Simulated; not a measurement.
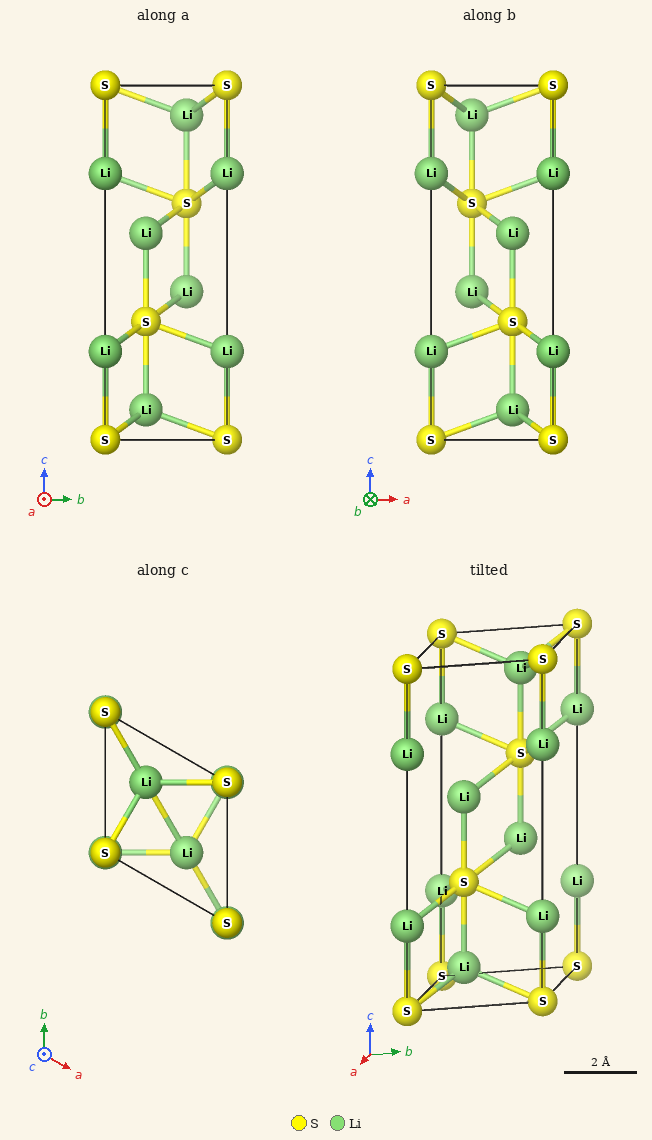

The crystal in a ball-and-stick representation, seen along the a axis, along the b axis, along the c axis and slightly off an axis. The frame is the conventional unit cell; atoms at its boundary are shown with their periodic copies.

Lattice parameters: a = 3.943 Å, b = 3.943 Å, c = 9.939 Å, α = 90.00°, β = 90.00°, γ = 120.00°. Put a along x and b in the xy plane.

### From the views, write a POSCAR file, with free fractional coordinates to two decimals.

```
S Li
1.0
     3.943    0.000    0.000
    -1.972    3.415    0.000
     0.000    0.000    9.939
S Li
3 6
Direct
  0.00 0.00 0.00
  0.6667 0.3333 0.3333
  0.3333 0.6667 0.6667
  0.3333 0.6667 0.92
  0.00 0.00 0.75
  0.00 0.00 0.25
  0.6667 0.3333 0.08
  0.6667 0.3333 0.58
  0.3333 0.6667 0.42
```

The structure comes from a structure type filled with these elements by a generator (whether the compound takes this form wasn't checked). The cell was then strained or its atoms displaced on purpose. An electronic-structure calculation with the program was run on it.

The HSE06 single point behind this (3 atoms in its input) took 55 s on 2 threads (processor not recorded). The program was a development build.
